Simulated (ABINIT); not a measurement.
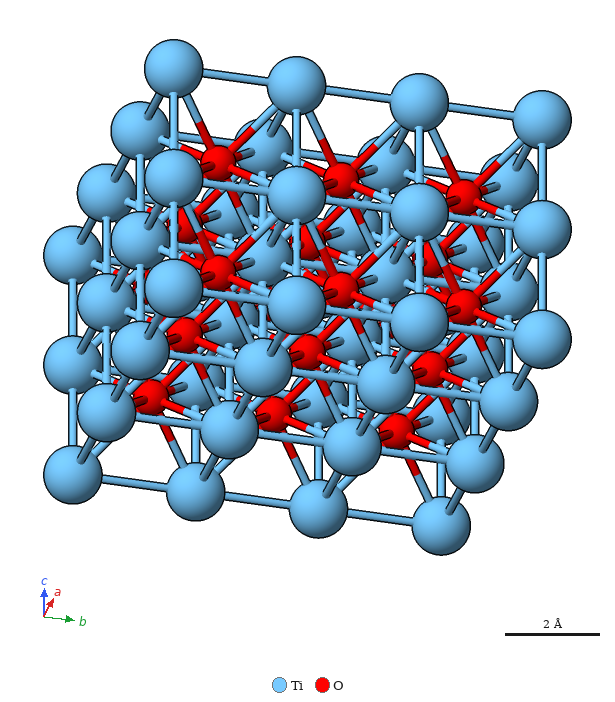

Figure 1. The input geometry (ball-and-stick view of the cell of the calculation, repeated 3 × 3 × 2, seen at an oblique angle). An atom can appear more than once, as a periodic image. Near neighbours in the periodic cell (some may lie outside the picture): Ti has 8 O at 2.35 Å and 6 Ti at 2.71 Å; O has 8 Ti at 2.35 Å.

## Run report: TiO, single-point calculation

System: TiO (Pm-3m, 2 atoms in the cell).
Method: Kohn-Sham DFT of a periodic cell, LDA, PseudoDojo NC SR LDA v0.4.1 standard, no spin polarisation (ABINIT 10.8.3).

The structure was built on a prototype by a generator; it need not be a known phase.

## What the program printed
```
.Version 10.8.3 of ABINIT
 Symmetries : space group Pm -3 m (#221); Bravais cP (primitive cubic)
================================================================================
 Values of the parameters that define the memory need of the present run
     intxc =       0    ionmov =       0      iscf =       7    lmnmax =       6
     lnmax =       6     mgfft =      30  mpssoang =       3    mqgrid =    3001
     natom =       2  nloc_mem =       1    nspden =       1   nspinor =       1
    nsppol =       1      nsym =      48    n1xccc =    2501    ntypat =       2
    occopt =       3   xclevel =       1
       mpw =        1352          nfft =       27000          nkpt =          35
================================================================================
================================================================================

--------------------------------------------------------------------------------
------------- Echo of variables that govern the present computation ------------
--------------------------------------------------------------------------------
 -outvars: echo values of preprocessed input variables --------
            acell      1.8897261259E+00  1.8897261259E+00  1.8897261259E+00 Bohr
              amu      4.78800000E+01  1.59994000E+01
             ecut      3.50000000E+01 Hartree
              ixc           7
         kptrlatt        8    0    0      0    8    0      0    0    8
          kptrlen      4.09441681E+01
            natom           2
            nband          13
            ngfft          30      30      30
             nkpt          35
            nstep         100
             nsym          48
           ntypat           2
           occopt           3
           prtden           0
        prtebands           0
           prteig           0
            prtwf           0
            rprim      2.7083400800E+00  0.0000000000E+00  0.0000000000E+00
                       0.0000000000E+00  2.7083400800E+00  0.0000000000E+00
                       0.0000000000E+00  0.0000000000E+00  2.7083400800E+00
          spgroup         221
           tolvrs      1.00000000E-10
           tsmear      1.83746611E-03 Hartree
            typat      1  2
           xangst      0.0000000000E+00  0.0000000000E+00  0.0000000000E+00
                       1.3541700400E+00  1.3541700400E+00  1.3541700400E+00
            xcart      0.0000000000E+00  0.0000000000E+00  0.0000000000E+00
                       2.5590105035E+00  2.5590105035E+00  2.5590105035E+00
             xred      0.0000000000E+00  0.0000000000E+00  0.0000000000E+00
                       5.0000000000E-01  5.0000000000E-01  5.0000000000E-01
            znucl       22.00000    8.00000

================================================================================

 chkinp: Checking input parameters for consistency.

================================================================================
== DATASET  1 ==================================================================

--- !DatasetInfo
iteration_state: {dtset: 1, }
dimensions: {natom: 2, nkpt: 35, mband: 13, nsppol: 1, nspinor: 1, nspden: 1, mpw: 1352, }
cutoff_energies: {ecut:  35.0, pawecutdg:  -1.0, }
electrons: {nelect:   1.80000000E+01, charge:   0.00000000E+00, occopt:   3.00000000E+00, tsmear:   1.83746611E-03, }
meta: {optdriver: 0, ionmov: 0, optcell: 0, iscf: 7, paral_kgb: 0, }
...

 Exchange-correlation functional for the present dataset will be:
  LDA: Perdew-Wang 92 LSD fit to Ceperley-Alder data - ixc=7
  J.P.Perdew and Y.Wang, PRB 45, 13244 (1992)

 Real(R)+Recip(G) space primitive vectors, cartesian coordinates (Bohr,Bohr^-1):
 R(1)=  5.1180210  0.0000000  0.0000000  G(1)=  0.1953880  0.0000000  0.0000000
 R(2)=  0.0000000  5.1180210  0.0000000  G(2)=  0.0000000  0.1953880  0.0000000
 R(3)=  0.0000000  0.0000000  5.1180210  G(3)=  0.0000000  0.0000000  0.1953880
 Unit cell volume ucvol=  1.3406215E+02 bohr^3
 Angles (23,13,12)=  9.00000000E+01  9.00000000E+01  9.00000000E+01 degrees

 getcut: wavevector=  0.0000  0.0000  0.0000  ngfft=  30  30  30
         ecut(hartree)=     35.000   => boxcut(ratio)=   2.20100

 getcut : COMMENT -
  Note that boxcut > 2.2 ; recall that boxcut=Gcut(box)/Gcut(sphere) = 2
  is sufficient for exact treatment of convolution.
  Such a large boxcut is a waste : you could raise ecut
  e.g. ecut=   42.388509 Hartrees makes boxcut=2

--- Pseudopotential description ------------------------------------------------
- pspini: atom type   1  psp file is ./Ti.upf
12 -1012 2 -1 1568                            pspcod,pspxc,lmax,lloc,mmax
     nproj     2     2     2

- pspini: atom type   2  psp file is ./O.upf
12 -1012 2 -1 926                             pspcod,pspxc,lmax,lloc,mmax
     nproj     2     2     1

   3.80145923E+02                                ecore*ucvol(ha*bohr**3)
--------------------------------------------------------------------------------

================================================================================

--- !BeginCycle
iteration_state: {dtset: 1, }
solver: {iscf: 7, nstep: 100, nline: 4, wfoptalg: 0, }
tolerances: {tolvrs: 1.00E-10, }
...

     iter   Etot(hartree)      deltaE(h)  residm     vres2
 ETOT  1  -75.820684920509    -7.582E+01 1.999E-01 2.490E+02
 ETOT  2  -75.561838285733     2.588E-01 1.859E-01 1.130E+03
 ETOT  3  -75.922427743625    -3.606E-01 1.327E-02 1.077E+01
 ETOT  4  -75.925710040645    -3.282E-03 9.241E-03 1.223E-01
 ETOT  5  -75.925632867651     7.717E-05 6.611E-04 3.539E-01
 ETOT  6  -75.925736533443    -1.037E-04 8.693E-04 1.360E-02
 ETOT  7  -75.925741208254    -4.675E-06 4.870E-04 1.987E-04
 ETOT  8  -75.925741259301    -5.105E-08 3.445E-04 8.598E-07
 ETOT  9  -75.925741259688    -3.871E-10 1.902E-04 2.347E-08
 ETOT 10  -75.925741259708    -2.022E-11 1.532E-04 2.001E-09
 ETOT 11  -75.925741259711    -2.871E-12 7.927E-05 8.477E-11

 At SCF step   11       vres2   =  8.48E-11 < tolvrs=  1.00E-10 =>converged.

 Cartesian components of stress tensor (hartree/bohr^3)
  sigma(1 1)=  1.05939753E-03  sigma(3 2)=  0.00000000E+00
  sigma(2 2)=  1.05939753E-03  sigma(3 1)=  0.00000000E+00
  sigma(3 3)=  1.05939753E-03  sigma(2 1)=  0.00000000E+00

--- !ResultsGS
iteration_state: {dtset: 1, }
comment   : Summary of ground state results
lattice_vectors:
- [  5.1180210,   0.0000000,   0.0000000, ]
- [  0.0000000,   5.1180210,   0.0000000, ]
- [  0.0000000,   0.0000000,   5.1180210, ]
lattice_lengths: [   5.11802,    5.11802,    5.11802, ]
lattice_angles: [ 90.000,  90.000,  90.000, ] # degrees, (23, 13, 12)
lattice_volume:   1.3406215E+02
convergence: {deltae: -2.871E-12, res2:  8.477E-11, residm:  7.927E-05, diffor: null, }
etotal    :  -7.59257413E+01
entropy   :   0.00000000E+00
fermie    :   4.46178551E-01
cartesian_stress_tensor: # hartree/bohr^3
- [  1.05939753E-03,   0.00000000E+00,   0.00000000E+00, ]
- [  0.00000000E+00,   1.05939753E-03,   0.00000000E+00, ]
- [  0.00000000E+00,   0.00000000E+00,   1.05939753E-03, ]
pressure_GPa:  -3.1169E+01
xred      :
- [  0.0000E+00,   0.0000E+00,   0.0000E+00, Ti]
- [  5.0000E-01,   5.0000E-01,   5.0000E-01,  O]
cartesian_forces: # hartree/bohr
- [ -0.00000000E+00,  -0.00000000E+00,  -0.00000000E+00, ]
- [ -0.00000000E+00,  -0.00000000E+00,  -0.00000000E+00, ]
force_length_stats: {min:   0.00000000E+00, max:   0.00000000E+00, mean:   0.00000000E+00, }
...

 Integrated electronic density in atomic spheres:
 ------------------------------------------------
 Atom  Sphere_radius  Integrated_density
    1        2.00000          9.60962647
    2        2.00000          6.14955858
================================================================================

 ----iterations are completed or convergence reached----

 Mean square residual over all n,k,spin=   21.301E-08; max=  79.266E-06
 reduced coordinates (array xred) for    2 atoms
       0.000000000000      0.000000000000      0.000000000000
       0.500000000000      0.500000000000      0.500000000000
 rms dE/dt=  0.0000E+00; max dE/dt=  0.0000E+00; dE/dt below (all hartree)
    1       0.000000000000      0.000000000000      0.000000000000
    2       0.000000000000      0.000000000000      0.000000000000

 cartesian coordinates (angstrom) at end:
    1      0.00000000000000     0.00000000000000     0.00000000000000
    2      1.35417004000000     1.35417004000000     1.35417004000000

 cartesian forces (hartree/bohr) at end:
    1     -0.00000000000000    -0.00000000000000    -0.00000000000000
    2     -0.00000000000000    -0.00000000000000    -0.00000000000000
 frms,max,avg= 0.0000000E+00 0.0000000E+00   0.000E+00  0.000E+00  0.000E+00 h/b

 cartesian forces (eV/Angstrom) at end:
    1     -0.00000000000000    -0.00000000000000    -0.00000000000000
    2     -0.00000000000000    -0.00000000000000    -0.00000000000000
 frms,max,avg= 0.0000000E+00 0.0000000E+00   0.000E+00  0.000E+00  0.000E+00 e/A
 length scales=  1.889726125908  1.889726125908  1.889726125908 bohr
              =  1.000000000000  1.000000000000  1.000000000000 angstroms
 Fermi (or HOMO) energy (hartree) =   0.44618   Average Vxc (hartree)=  -0.48917
 Eigenvalues (hartree) for nkpt=  35  k points:
 kpt#   1, nband= 13, wtk=  0.00195, kpt=  0.0000  0.0000  0.0000 (reduced coord)
  -1.66067   -0.78622   -0.78622   -0.78622   -0.33223    0.27892    0.27892    0.27892
   0.34549    0.34549    0.49571    0.52290    0.52290
      occupation numbers for kpt#   1
   2.00000    2.00000    2.00000    2.00000    2.00000    2.00000    2.00000    2.00000
   2.00000    2.00000    0.00000    0.00000    0.00000
 prteigrs : prtvol=0 or 1, do not print more k-points.

--- !EnergyTerms
iteration_state     : {dtset: 1, }
comment             : Components of total free energy in Hartree
kinetic             :  3.47455007247442E+01
hartree             :  1.25720664152354E+01
xc                  : -1.28069230177071E+01
Ewald energy        : -6.11752399151703E+01
psp_core            :  2.83559462826702E+00
local_psp           : -4.96545597000498E+01
non_local_psp       : -2.44184138025898E+00
internal            : -7.59254022449396E+01
'-kT*entropy'       : -3.39014771299231E-04
total_energy        : -7.59257412597109E+01
total_energy_eV     : -2.06604467143041E+03
band_energy         : -6.62133775321158E+00
...

 Cartesian components of stress tensor (hartree/bohr^3)
  sigma(1 1)=  1.05939753E-03  sigma(3 2)=  0.00000000E+00
  sigma(2 2)=  1.05939753E-03  sigma(3 1)=  0.00000000E+00
  sigma(3 3)=  1.05939753E-03  sigma(2 1)=  0.00000000E+00

-Cartesian components of stress tensor (GPa)         [Pressure= -3.1169E+01 GPa]
- sigma(1 1)=  3.11685515E+01  sigma(3 2)=  0.00000000E+00
- sigma(2 2)=  3.11685515E+01  sigma(3 1)=  0.00000000E+00
- sigma(3 3)=  3.11685515E+01  sigma(2 1)=  0.00000000E+00

== END DATASET(S) ==============================================================
================================================================================

 -outvars: echo values of variables after computation  --------
            acell      1.8897261259E+00  1.8897261259E+00  1.8897261259E+00 Bohr
           etotal     -7.5925741260E+01
            fcart     -0.0000000000E+00 -0.0000000000E+00 -0.0000000000E+00
                      -0.0000000000E+00 -0.0000000000E+00 -0.0000000000E+00
            rprim      2.7083400800E+00  0.0000000000E+00  0.0000000000E+00
                       0.0000000000E+00  2.7083400800E+00  0.0000000000E+00
                       0.0000000000E+00  0.0000000000E+00  2.7083400800E+00
           strten      1.0593975333E-03  1.0593975333E-03  1.0593975333E-03
                       0.0000000000E+00  0.0000000000E+00  0.0000000000E+00
           xangst      0.0000000000E+00  0.0000000000E+00  0.0000000000E+00
                       1.3541700400E+00  1.3541700400E+00  1.3541700400E+00
             xred      0.0000000000E+00  0.0000000000E+00  0.0000000000E+00
                       5.0000000000E-01  5.0000000000E-01  5.0000000000E-01
 Calculation completed.
```

This output came from the following input.

## The input
```
# Pseudopotentials
pp_dirpath "./"
pseudos "Ti.upf, O.upf"

# Structure
acell 3*1.0 Angstrom
rprim
     2.7083400800     0.0000000000     0.0000000000
     0.0000000000     2.7083400800     0.0000000000
     0.0000000000     0.0000000000     2.7083400800
ntypat 2
znucl 22 8
natom 2
typat 1 2
xred
     0.0000000000     0.0000000000     0.0000000000
     0.5000000000     0.5000000000     0.5000000000

# Plane-wave basis
ecut 35.0

# k points
kptopt 1
ngkpt 8 8 8
nshiftk 1
shiftk 0.0 0.0 0.0

# Exchange and correlation
ixc 7

# Bands and occupations
nband 13
occopt 3
tsmear 0.05 eV

# SCF cycle
nstep 100
tolvrs 1.0e-10

# Output
iomode 3
prtwf 0
prtden 0
prteig 0
prtebands 0
```

Run as:
```bash
abinit run.abi > log 2>&1
```

## Results in brief

- outcome: converged
- space group (tolerance 0.01 Å): Pm-3m (221)
- electrons treated: 18
- free energy: −2066.0447 eV
- Fermi energy: 12.141 eV
- gap on the k-point mesh: none (metallic)
- pressure: −31.17 GPa
- largest force (length of the vector): under 0.001 eV/Å
- hardware: 1 thread of Arm Neoverse V1, 24 GiB of memory available, shared host
- wall time: 19 s
- peak memory: 0.07 GiB

## Remarks

Points of doubt noted for this run: cutoff too low for stress. The cell is under a tension of 31 GPa at this level, so it is not at its volume of zero pressure.
